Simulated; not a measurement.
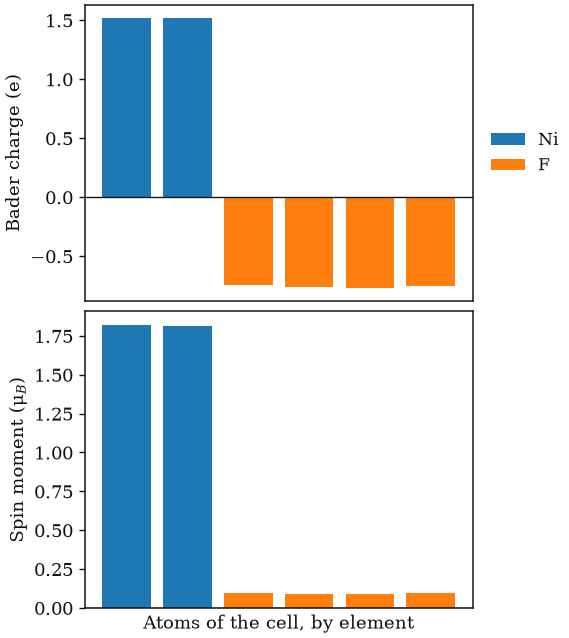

Bader charges of the atoms (positive: electrons lost), with their spin moments below.

Calculation on NiF₂, space group P1, 6 atoms in the cell.

Computed with an electronic-structure code: DFT with PBE0, PAW plane waves, spin-polarised, 4×4×6 k mesh, 420 eV cutoff, Fermi-Dirac smearing of 0.1 eV.

Q: What are the charges by element?

A: The Bader charges are Ni +1.52 e and F −0.76 e. Electrons move from Ni to F, 3.0 e a cell.

Q: Which atoms carry the moments, and how are they ordered?

A: The largest moments sit on Ni, up to 1.8 μB, all parallel; the cell's net moment is 4.0 μB.

This magnetic state lies 7 meV an atom above the lowest one found. The atoms aren't at rest in this cell (largest force 1.9 eV/Å), so the relaxed material can differ.

Cost: the run behind this (6 atoms in its input) took 5.6 min (wall time) on 2 threads (processor not recorded). The program was a development build.
